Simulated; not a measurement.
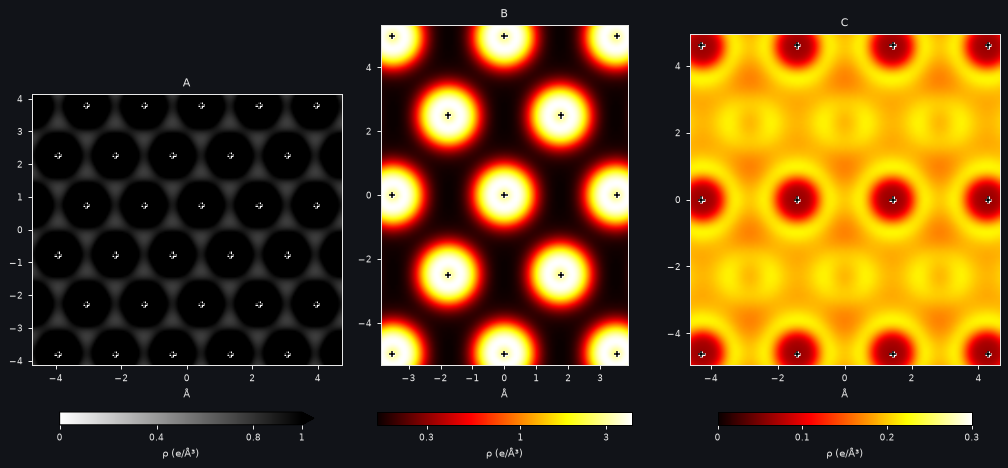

The valence electron density of 3 systems, each on a plane through atoms (crosses mark nuclei in the plane).

Method: DFT, PBEsol, plane waves (420 eV) with PAW, scalar-relativistic.

System 1: Zr, the (101̄) plane of the conventional cell. Space group Im-3m; set up as Zr, bcc; a generated structure, not necessarily the stable one; a base cell at its own volume.

```
Zr
1.0
     3.52610    0.00000    0.00000
     0.00000    3.52610    0.00000
     0.00000    0.00000    3.52610
Zr
2
Direct
  0.00000 0.00000 0.00000
  0.50000 0.50000 0.50000
```

System 2: Al, the (010) plane of the conventional cell. Space group P6₃/mmc; set up as Al, hcp; a generated structure, not necessarily the stable one.

```
Al
1.0
     2.85748    0.00000    0.00000
    -1.42874    2.47465    0.00000
     0.00000    0.00000    4.61038
Al
2
Direct
  0.33333 0.66667 0.25000
  0.66667 0.33333 0.75000
```

System 3: C, the (001) plane of the conventional cell. Space group P6₃/mmc; set up as C, hcp; a generated structure, not necessarily the stable one; changed on purpose from its base cell (volume × 1.08); computed pressure about −8 GPa in this cell.

```xyz
2
Lattice="1.7535 0.0000 0.0000 -0.8768 1.5186 0.0000 0.0000 0.0000 6.9328" Properties=species:S:1:pos:R:3 pbc="T T T"
C     0.0000    1.0124    1.7332
C     0.8768    0.5062    5.1996
```

Question: Which map belongs to which system?

Answer: Panel A is system 3, C: the plane holds C. C–C (1.75 Å): the density is about 0.9 e/Å³ at the midpoint. Panel B is system 1, Zr: the plane holds Zr. Zr–Zr (3.05 Å): ρ is about 0.19 e/Å³ halfway. Panel C is system 2, Al: the plane holds Al. Al–Al (2.86 Å): ρ at the midpoint is about 0.2 e/Å³.

Timing: 3 timed runs behind this took 0.96 to 2.2 s of wall time each, on 2 threads (processor not recorded). The program was a development build.
